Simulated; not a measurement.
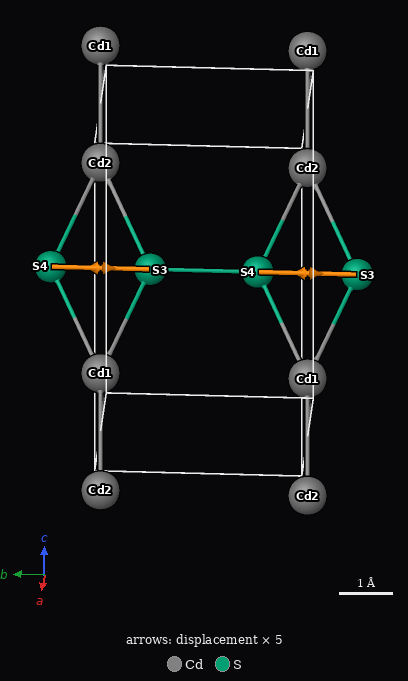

This is a relaxation of solid CdS (a generated structure, set up in Pmmm) (coarse preliminary run). The starting structure is drawn; orange arrows show the displacements (the part carried along by the change of the cell is left out), magnified 5 times.

Style: ball-and-stick. Shown: the cell of the calculation, from a free direction.

Theory: DFT PBE, scalar-relativistic, plane waves, PAW. Set-up: plane-wave cutoff 420 eV; k-point mesh 6 × 4 × 4; occupations gaussian; smearing width 0.1 eV; no spin polarisation; cell and atoms relaxed; force threshold 0.04 eV/Å; at most 70 steps.

### Atoms of which element are displaced furthest, and by how much?

Sulfur: up to 0.25 Å, against 0.01 Å for cadmium.

### What happened in the run?

Over 12 accepted moves (14 points after the start) the energy falls by 2.758 eV per cell of the calculation. Largest force component: 2.2 eV/Å at the start, 0.011 eV/Å at the end. Pressure: 20.20 GPa at the start and 0.09 GPa at the end. The SCF was repeated twice at an unchanged geometry on a basis and grid sized afresh for the cell, which shifted the energy by 89.8 meV per cell of the calculation at most. The largest moves relative to the cell, 0.25 Å, are those of S3 and S4. S3 goes along +b. By element the largest moves are S 0.25 Å, Cd 0.01 Å. Cell: a 3.605 → 3.529 Å (−2.1 %), b 3.980 → 5.544 Å (+39.3 %), c 6.909 → 7.389 Å (+7.0 %). Volume +45.8 %. Some distances before and after: S3–S4 2.068 → 3.388 Å, S3–S4 (another image) 1.913 → 2.155 Å, Cd1–Cd2 2.471 → 2.658 Å, Cd1–S3 2.416 → 2.599 Å. Near contacts open: S3–S4 (2.07 → 3.39 Å). Bond angles that change, for instance: Cd1–S4–Cd2 133.4° → 131.0°. The space group stays Pmmm (No. 47).

Limits of the set-up: the k-point mesh may be coarse for a cell with partly filled bands; without a dispersion correction the spacing of layers or molecules that only dispersion holds together is unreliable.

Cost: a run of the PBE cell relaxation behind this (4 atoms in its input) needed 5.4 min (wall time) on one thread of Intel Xeon at 2.5 GHz (Skylake/Cascade Lake), with a peak memory of 0.47 GiB. The command was `dft run input.yaml --threads 1 --pin off --max-ram 2560MiB --backend cpu --events-out ev --progress --plain --runs-dir out`. The host was shared, so the time is rough. The program was a development build.
